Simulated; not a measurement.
# Run report: I, band-structure calculation

I (2 atoms in the cell), computed with DFT, PBE, all-electron LAPW, scalar-relativistic, no spin polarisation.

It belongs to a series of runs on one base structure; here: volume scaled by 0.4, LAPW. Figures and captions count atoms from 1; the log counts them from 0 in places.

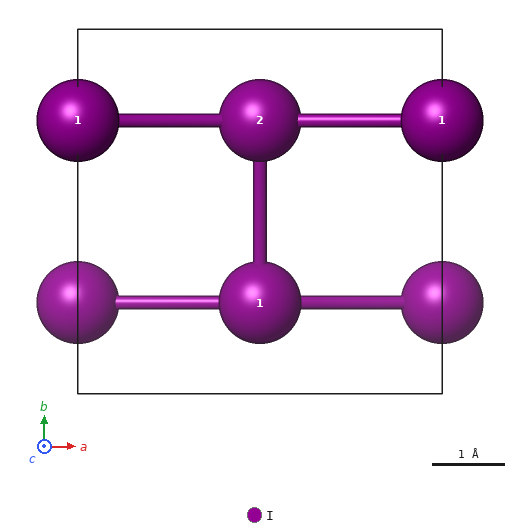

Figure 1. The input geometry (ball-and-stick view of the cell 2 times as large as that of the calculation, set on its symmetry axes, along the c axis; atoms are numbered from 1 in the order of the input).

Input file:
```yaml
crystal:
  lattice:
    - [-2.549434867, 2.549434867, 1.3407417896]
    - [2.549434867, -2.549434867, 1.3407417896]
    - [2.549434867, 2.549434867, -1.3407417896]
  atoms:
    - { symbol: I, position: [-0.375, -0.125, -0.25] }
    - { symbol: I, position: [0.375, 0.125, 0.25] }
kpoints:
  mp_grid: { grid: [12, 12, 12] }
  band_path:
    path:
      - [0.0, 0.0, 0.0]
      - [0.0, 0.0, 0.5]
      - [-0.5, 0.5, 0.5]
      - [0.0, 0.0, 0.0]
      - [0.3191420829, 0.3191420829, -0.3191420829]
      - [-0.3191420829, 0.6808579171, 0.3191420829]
      - [-0.5, 0.5, 0.5]
      - [0.0, 0.0, 0.5]
      - [0.25, 0.25, 0.25]
    npoints: 8
scf:
  occupations: { method: fermi_dirac, width: 0.1 }
hamiltonian:
  xc: pbe
  pseudopotentials: { kind: all_electron, lapw: { basis_error: 0.001 } }
output:
  forces: true
  stress: true
  eigenvalues: true
  populations: true
  dos: { projected: true, de: 0.2, e_range: [-14, 8] }
```

Launch command:
```bash
dft run input.yaml --threads 1 --pin off --max-ram 2048MiB --backend cpu --events-out ev --progress --plain --runs-dir out
```

The program's output:
```
I: projections on atomic orbitals take those of the free atom 1s2 2s2 2p6 3s2 3p6 3d10 4s2 4p6 4d10 5s2 5p5, of charge +0.00 (hamiltonian.pseudopotentials.projection_atoms)
LAPW: plane waves up to 8.669 Å⁻¹, error target 1.0e-3 eV per atom; small_component_spin mean_spin; I in spheres of 1.318 Å, 25 of its electrons in bands, Dirac shells [] (how accurate: hamiltonian.pseudopotentials.lapw.basis_error, Limitations)
Engine: dft, aarch64-unknown-linux-gnu
Pseudopotentials: kind: all_electron
Pseudopotential: I, LAPW, valence charge 25, lapw/all_electron/scalar/gaussian/I, Koelling and Harmon's equation, gaussian nucleus
Functional definition: PBE
  parameter kappa = 0.804
  parameter beta = 0.06672455060314922
  exchange = pbe_x(kappa = kappa, mu = beta*pi^2/3)
  correlation = pbe_c(beta = beta)
Crystal: 2 atoms, lattice volume = 34.857 Å³
Basis set: ecut = 286.3542454447912 eV, 383 PW (Γ), FFT grids on a1+a2, a2, a3, exchange–correlation at level 2
Bands: 30, of which v1, the nominal top of the filled ones, is band 25 counted from 1 (24 counted from 0)
Symmetry: 16 space group operations
Space group: I41/amd (ITA 141), of the structure as read, at distance tolerance 3.3e-5 Å
k-points: 163 of 1728
Non-local potential: I, projectors of the file, none
Initial density: superposition of atomic densities (chi_scale 0.1, normalization cell)
Initial wavefunctions: plane waves of lowest kinetic energy (no species holds an atomic orbital)
Functional: x = pbe(κ = 0.804, μ = 0.2195149727645171), c = pbe(β = 0.06672455060314922)
iter 1 solved again at ethr=4.38e-5 eV; its pass at ethr=1.00e-1 eV (dr2=2.19e-2 eV) is discarded
SCF iter   1: F=—  HF=-387274.583373 eV  |F-HF|=—  |Δ(HF+E_count)|=         —  Δρ=1.02e-2  dr2=2.18e-2  ethr=4.38e-5  ⟨swp⟩=3.1  Hψ=35114  notcnv=0
preconditioner: auto → Kerker (q_TF=auto, 2.897 Å⁻¹)  [metal: Δε(μ)=0.010 eV  Ē_g=14.131 eV  σ=0.100 eV  W_gap=0.02  n_scr=16 (ndim 8)  ℏωp=23.5 eV  f_vac=0.000  D(μ)=0.94/eV (n_scr^D=4)]
SCF iter   2: F=—  HF=-387274.582318 eV  |F-HF|=—  |Δ(HF+E_count)|=   1.05e-3  Δρ=6.66e-3  dr2=1.04e-2  ethr=4.36e-5  ⟨swp⟩=2.0  Hψ=14226  notcnv=0
SCF iter   3: F=—  HF=-387274.582747 eV  |F-HF|=—  |Δ(HF+E_count)|=   4.29e-4  Δρ=1.84e-3  dr2=1.29e-3  ethr=2.07e-5  ⟨swp⟩=2.0  Hψ=14225  notcnv=0
SCF iter   4: F=—  HF=-387274.582379 eV  |F-HF|=—  |Δ(HF+E_count)|=   3.69e-4  Δρ=5.57e-4  dr2=1.31e-4  ethr=2.59e-6  ⟨swp⟩=2.0  Hψ=14225  notcnv=0
iter 5 solved again at ethr=2.01e-8 eV; its pass at ethr=2.61e-7 eV (dr2=1.00e-5 eV) is discarded
SCF iter   5: F=—  HF=-387274.582381 eV  |F-HF|=—  |Δ(HF+E_count)|=   2.73e-6  Δρ=1.77e-4  dr2=1.00e-5  ethr=2.01e-8  ⟨swp⟩=2.0  Hψ=24224  notcnv=0
SCF iter   6: F=—  HF=-387274.582384 eV  |F-HF|=—  |Δ(HF+E_count)|=   2.34e-6  Δρ=4.26e-5  dr2=5.54e-7  ethr=2.00e-8  ⟨swp⟩=2.1  Hψ=14239  notcnv=0
SCF iter   7: F=-387274.582384 eV  HF=-387274.582384 eV  |F-HF|=3.38e-9  |Δ(HF+E_count)|=   5.12e-8  Δρ=7.65e-6  dr2=1.41e-8  ethr=1.11e-9  ⟨swp⟩=2.0  Hψ=14233  notcnv=0
SCF 1 converged in 7 iterations: F = -387274.582384 eV  dr2 = 1.41e-8
NSCF: frozen V_eff on 65 k-points
SCF converged after 7 iterations
Free energy (F): -387274.582384 eV
Harris-Foulkes:  -387274.582384 eV  (|F-HF|=3.38e-9)
Internal energy: -387274.551445 eV  (E = F + TS)
E sigma→0 (E₀):  -387274.566914 eV
Entropy (-TS):   -0.030939 eV (-15.469 meV/atom)
Fermi energy:    26.638121 eV
--- Per-component energies (eV) ---
  E_band       = -1947.136895
  E_kinetic    = 409958.849307
  E_xc         = -9895.340804
  E_electrostatic = -787338.059948  (all electrons and nuclei)
  E_smearing   = -0.030939  (= −TS)
  E_closure    = 0.000000  (closes the sum)
  E_atoms      = -387280.757044  (free atoms, spherical and without spin; not in F)
  Σ components = -387274.582384   (vs F -387274.582384, Δ=0.00e0)
  Basis errors (estimates in eV, not in F): energy 3.6e-4 per atom: plane waves 3.3e-4 (1.7e-4 summed), levels above the bands 7.3e-37, relativity 6.2e-8, radial functions 3.2e-5, core shells 1.1e-8; eigenvalues (radial functions only) 1.5e-6; not estimated: angular momenta, meshes, grids; target (lapw.basis_error) 1.0e-3; muffin-tin radii I 1.318 Å
--- Forces (eV/Å), atoms counted from 1 ---
  atom   1  I     -0.00000000     0.00000000     0.00000000
  atom   2  I      0.00000000    -0.00000000    -0.00000000
  max |Σ_I F_I| component: 4.34e-19 eV/Å
--- Stress (GPa, compression-positive) ---
      125.418951       0.000000       0.000000
        0.000000     125.418951      -0.000000
        0.000000      -0.000000     125.376919
  P = ⅓ Tr σ = 125.4049 GPa (1254.049 kbar)
--- Band table (eV; the first three rows and the last of 163) ---
  k-point 0: bands = ["-150.9829", "-150.9815", "-98.0113", "-98.0110", "-98.0040", "-98.0040", "-97.9943", "-97.9943", "-21.0811", "-21.0498", "-20.9959", "-20.9521", "-20.8617", "-20.8617", "-20.8538", "-20.8538", "-20.7988", "-20.7246", "4.9768", "13.7427", "17.1510", "17.1510", "24.9267", "27.4226", "27.4226", "28.9100", "29.2486", "32.5485", "33.6653", "35.4061"]
  k-point 1: bands = ["-150.9829", "-150.9815", "-98.0113", "-98.0110", "-98.0038", "-98.0038", "-97.9945", "-97.9944", "-21.0766", "-21.0498", "-20.9982", "-20.9493", "-20.8638", "-20.8601", "-20.8531", "-20.8525", "-20.8010", "-20.7286", "5.0560", "13.2584", "17.2422", "17.5339", "25.2488", "26.6928", "27.0363", "29.1180", "29.1712", "33.0321", "33.7948", "35.0813"]
  k-point 2: bands = ["-150.9828", "-150.9816", "-98.0113", "-98.0111", "-98.0033", "-98.0032", "-97.9949", "-97.9949", "-21.0633", "-21.0497", "-21.0043", "-20.9414", "-20.8704", "-20.8558", "-20.8515", "-20.8486", "-20.8074", "-20.7398", "5.2934", "12.2138", "17.5149", "18.3019", "25.3772", "26.1096", "26.1859", "28.9762", "29.1279", "33.8852", "34.2773", "34.6373"]
  k-point 162: bands = ["-150.9822", "-150.9822", "-98.0111", "-98.0111", "-98.0047", "-98.0047", "-97.9936", "-97.9936", "-21.0542", "-21.0542", "-20.8767", "-20.8767", "-20.8684", "-20.8684", "-20.8611", "-20.8611", "-20.8520", "-20.8520", "9.1066", "9.1066", "13.9999", "13.9999", "27.3014", "27.3014", "30.9429", "30.9429", "36.5612", "36.5612", "36.6829", "36.6829"]
--- Löwdin populations: 2 sites ---
  site symbol       q [e]
     0      I     52.6644
     1      I     52.6644
  spilling = 0.006331 (of n_electrons = 106.000000)
```

File dos.tsv:
```
# E-E_F[eV]	g_bin_mean(E)[states/eV]	N(E)
# format = dft-dos/2
# fermi_ev = 26.638121
# fermi_mp_grid = 12 12 12
# fermi_mp_shift = 0 0 0
# tetrahedron_fermi_ev = 26.600280
# g_bin_mean(E): the states in a bin one row spacing wide, centred on E, divided by that spacing. States that the method places at a single energy (under output.dos.method: tetrahedron, those of a tetrahedron whose four corners have one energy) are counted whole in the row whose bin holds that energy (on the edge of two bins, in the lower row). The sum of g_bin_mean over a run of rows, times the row spacing, is the number of states from half a spacing under the first of them to half a spacing over the last (a plain sum, not the trapezoid rule).
-14.000000	4.397898e-1	3.947381e1
-13.800000	4.646989e-1	3.956478e1
-13.600000	3.562909e-1	3.964736e1
-13.400000	2.932597e-1	3.971216e1
-13.200000	2.460478e-1	3.976544e1
-13.000000	2.176651e-1	3.981163e1
-12.800000	1.763711e-1	3.985120e1
-12.600000	1.542077e-1	3.988327e1
-12.400000	1.980835e-1	3.991788e1
-12.200000	2.213627e-1	3.995974e1
-12.000000	2.363355e-1	4.000666e1
-11.800000	2.466788e-1	4.005395e1
-11.600000	2.734774e-1	4.010634e1
-11.400000	4.632063e-1	4.017091e1
-11.200000	6.735408e-1	4.029065e1
-11.000000	7.223785e-1	4.043267e1
-10.800000	7.351737e-1	4.057869e1
-10.600000	7.590843e-1	4.072785e1
-10.400000	7.494939e-1	4.088003e1
-10.200000	7.279212e-1	4.102924e1
-10.000000	7.040074e-1	4.117013e1
-9.800000	7.508629e-1	4.131390e1
-9.600000	7.973986e-1	4.147013e1
-9.400000	8.800393e-1	4.164066e1
-9.200000	9.023125e-1	4.181472e1
-9.000000	1.010939e0	4.200598e1
-8.800000	1.091096e0	4.221615e1
-8.600000	1.189646e0	4.244411e1
-8.400000	1.188887e0	4.268678e1
-8.200000	9.143163e-1	4.290158e1
-8.000000	7.921036e-1	4.306553e1
-7.800000	8.460436e-1	4.322737e1
-7.600000	8.421836e-1	4.339864e1
-7.400000	8.322591e-1	4.356643e1
-7.200000	7.765799e-1	4.372685e1
-7.000000	7.720463e-1	4.388150e1
-6.800000	7.363727e-1	4.403269e1
-6.600000	7.305278e-1	4.417871e1
-6.400000	7.548521e-1	4.432587e1
-6.200000	8.181399e-1	4.448346e1
-6.000000	8.278214e-1	4.464990e1
-5.800000	7.687816e-1	4.481081e1
-5.600000	6.710066e-1	4.495494e1
-5.400000	5.750164e-1	4.507955e1
-5.200000	5.414482e-1	4.518781e1
-5.000000	6.711797e-1	4.530590e1
-4.800000	7.594656e-1	4.545271e1
-4.600000	7.938056e-1	4.560863e1
-4.400000	8.030206e-1	4.576816e1
-4.200000	8.155380e-1	4.592935e1
-4.000000	9.385771e-1	4.610166e1
-3.800000	8.753284e-1	4.628883e1
-3.600000	8.213313e-1	4.645789e1
-3.400000	7.510220e-1	4.661653e1
-3.200000	6.035196e-1	4.675329e1
-3.000000	5.489040e-1	4.686402e1
-2.800000	5.882948e-1	4.697650e1
-2.600000	6.895927e-1	4.710226e1
-2.400000	8.715554e-1	4.725831e1
-2.200000	1.000489e0	4.744914e1
-2.000000	1.064551e0	4.765379e1
-1.800000	1.152939e0	4.787514e1
-1.600000	1.203381e0	4.811392e1
-1.400000	1.413677e0	4.836492e1
-1.200000	1.539865e0	4.867501e1
-1.000000	1.270723e0	4.895571e1
-0.800000	1.187367e0	4.919809e1
-0.600000	1.131153e0	4.943196e1
-0.400000	1.009710e0	4.964348e1
-0.200000	9.891639e-1	4.984620e1
0.000000	9.218264e-1	5.003505e1
0.200000	9.016099e-1	5.021625e1
0.400000	9.471423e-1	5.040006e1
0.600000	9.484660e-1	5.059160e1
0.800000	9.270787e-1	5.077943e1
1.000000	8.563991e-1	5.095781e1
1.200000	8.452881e-1	5.112668e1
1.400000	8.922440e-1	5.129764e1
1.600000	1.044768e0	5.149514e1
1.800000	9.298339e-1	5.169359e1
2.000000	8.904864e-1	5.187368e1
2.200000	8.574600e-1	5.204947e1
2.400000	7.959108e-1	5.221653e1
2.600000	7.349886e-1	5.236736e1
2.800000	6.951167e-1	5.251087e1
3.000000	6.801710e-1	5.264806e1
3.200000	6.686633e-1	5.278267e1
3.400000	7.524897e-1	5.292032e1
3.600000	8.635630e-1	5.308800e1
3.800000	7.902356e-1	5.325170e1
4.000000	8.432971e-1	5.341554e1
4.200000	8.188614e-1	5.358149e1
4.400000	8.450101e-1	5.374594e1
4.600000	8.879355e-1	5.392040e1
4.800000	9.063921e-1	5.410016e1
5.000000	9.309301e-1	5.428294e1
5.200000	9.853045e-1	5.447403e1
5.400000	1.069405e0	5.467771e1
5.600000	1.095505e0	5.490036e1
5.800000	1.055949e0	5.511275e1
6.000000	1.040520e0	5.532378e1
6.200000	1.022645e0	5.552850e1
6.400000	1.051777e0	5.573617e1
6.600000	1.041932e0	5.594669e1
6.800000	9.963779e-1	5.614963e1
7.000000	1.107845e0	5.635506e1
7.200000	1.282995e0	5.659638e1
7.400000	1.345647e0	5.685890e1
7.600000	1.567128e0	5.714456e1
7.800000	1.510065e0	5.747041e1
8.000000	1.260704e0	5.774181e1
```

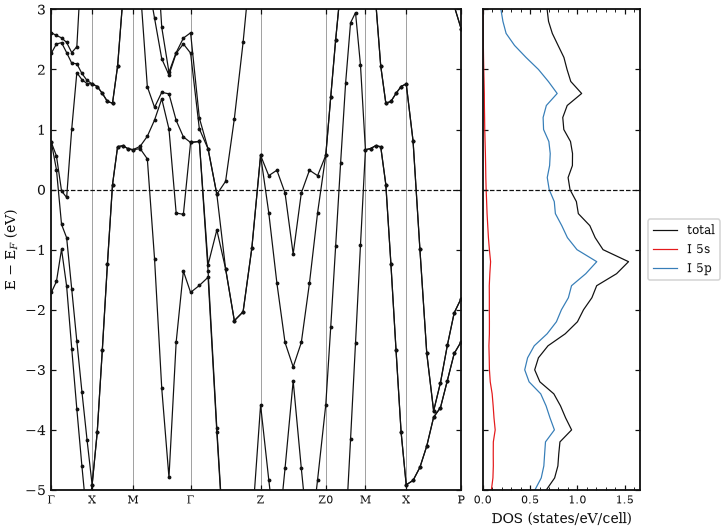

Figure 2. Band structure along Γ–X–M–Γ–Z–Z0–M–X–P and density of states (projected on atomic shells), with energies from the Fermi level. Bands cross the Fermi level: a metal at this level of theory.

Results in brief:

| quantity | value |
| --- | --- |
| outcome | converged |
| space group (tolerance 0.01 Å) | I4₁/amd (141) |
| electrons in bands (core shells apart) | 50 |
| free energy | −387274.5824 eV |
| Fermi energy | 26.638 eV |
| pressure | 125.40 GPa |
| electronic character | metal |
| largest force (length of the vector) | under 0.001 eV/Å |
| hardware | 1 thread of Arm Neoverse V1, 24 GiB of memory available, shared host |
| wall time | 50 s |
| peak memory | 0.61 GiB |

Notes:

The cell is under a pressure of 125 GPa at this level, so it is not at its equilibrium volume.
